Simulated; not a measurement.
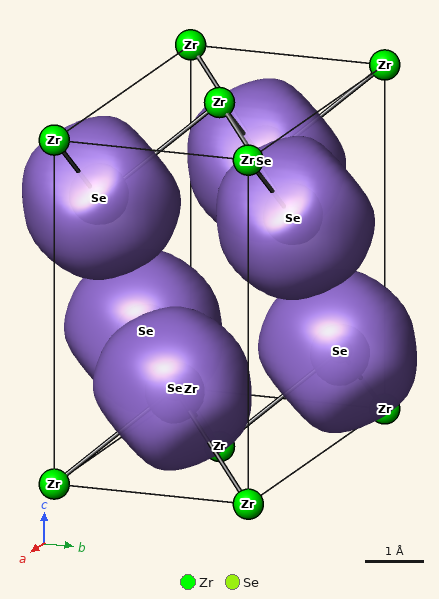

*ZrSe2. Isosurface of the electron localisation function at 0.6 (purple), seen slightly off an axis. Core shells and regions of very low density are left out. Sticks mark near contacts.*

Space group C2/m; started from the 1T (CdI2) bulk prototype, which need not be the ambient phase; changed on purpose from its base cell (uniaxial x strain -5.0%); computed pressure about 3 GPa in this cell.

These are results of an electronic-structure code, DFT, HSE06, plane waves, PAW, not measurements.

Core electrons are frozen (PAW), and the valence fields are smoothed inside the atomic spheres.

Input

```
crystal:
  lattice:
    - [3.5987067056, 0.0, 0.0]
    - [-1.7993533528, 3.280601503, 0.0]
    - [0.0, 0.0, 6.1800627012]
  atoms:
    - { symbol: Zr, position: [0.0, 0.0, 0.0] }
    - { symbol: Se, position: [0.3292253294, 0.6584506589, 0.2602010571] }
    - { symbol: Se, position: [0.6707746706, 0.3415493411, 0.7397989429] }
kpoints:
  mp_grid: { grid: [6, 6, 4] }
  band_path:
    path:
      - [0.0, 0.0, 0.0]
      - [0.5, 0.0, 0.0]
      - [0.3333333333, 0.3333333333, 0.0]
      - [0.0, 0.0, 0.5]
      - [0.5, 0.0, 0.5]
      - [0.3333333333, 0.3333333333, 0.5]
      - [0.0, 0.5, 0.5]
    npoints: 1
hamiltonian:
  xc: hse06
scf:
  occupations: { method: fermi_dirac, width: 0.02 }
  n_extra_bands: 4
output:
  forces: true
  stress: true
  eigenvalues: true
  write_density: true
  write_potential: true
  elf: true
  volumetric_format: npy
```

Run with:

```sh
dft run input.yaml --threads 4 --pin off --max-ram 4608MiB --backend cpu --events-out ev --progress --plain --runs-dir out
```

Below, planes, directions and counts refer to the conventional cell (a = 6.56 Å, b = 3.60 Å, c = 6.18 Å, α = 90.00°, β = 90.00°, γ = 90.00°).

### Where are the electrons localised?

At this value the surface marks out four regions wrapped around Se (the valence shell of each), counted in one cell of 6 atoms. Regions shared between cells count once. Profiles from the grid: Zr–Se (2.66 Å): the ELF is about 0.45 at the midpoint.

The HSE06 single point behind this (3 atoms in its input) took 5.6 min on 4 threads of Intel Xeon at 2.5 GHz (Skylake/Cascade Lake), with a peak memory of 2.7 GiB. The host was shared, so the time is rough. The program was a development build.
